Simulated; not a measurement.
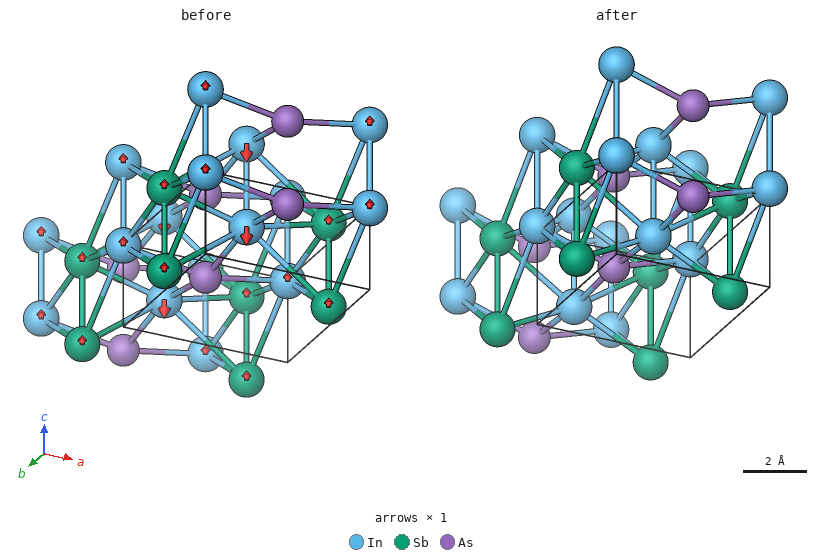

The structure of crystalline In₂SbAs (a generated structure, set up in Pmm2) before (left) and after (right) a relaxation, at one scale. The red arrows give the displacements (the part carried along by the change of the cell is left out), at their true length.

A ball-and-stick model of the cell of the calculation, repeated 1 × 2 × 2 with one cell outlined, seen from a free direction.

Computed with DFT PBE, scalar-relativistic, plane waves, PAW. Set-up: plane-wave cutoff 420 eV; k-point mesh 8 × 8 × 16; occupations gaussian; smearing width 0.1 eV; no spin polarisation; cell and atoms relaxed; force threshold 0.01 eV/Å; at most 80 steps.

Q: Describe what moved and what it gained.

A: The atom that moves furthest relative to the cell is an In atom (0.69 Å along −c). By element the largest moves are In 0.69 Å, Sb 0.34 Å, As 0.01 Å. The drawn cell changes as follows: a 5.905 → 5.508 Å (−6.7 %), b 5.983 → 5.780 Å (−3.4 %), c 2.981 → 3.259 Å (+9.3 %); the volume changes by −1.5 %. Some distances before and after: In–Sb 3.693 → 3.091 Å, In–In 2.981 → 3.259 Å, Sb–Sb 2.981 → 3.259 Å, In–Sb 3.050 → 3.321 Å. Bond angles that change, for instance: Sb–In–Sb 151.0° → 112.1°, In–Sb–In 151.0° → 112.1°, In–In–Sb 104.5° → 124.0°. The space group stays Pmm2 (No. 25). The energy falls by 35.1 meV per atom in 16 accepted moves (19 points after the start). Largest force component: 0.044 eV/Å at the start, 0.0008 eV/Å at the end. The pressure goes from 0.20 to 0.01 GPa. The line search rejected the trial steps at points 7, 13 of the run, counted from 0. The SCF was repeated once at an unchanged geometry on a basis and grid sized afresh for the cell, which shifted the energy by less than 0.05 meV per atom at most. Cost: 52 min on 1 thread of Intel(R) Xeon(R) Processor @ 2.50GHz (Skylake/Cascade Lake) (shared host), peak memory 1 GiB.
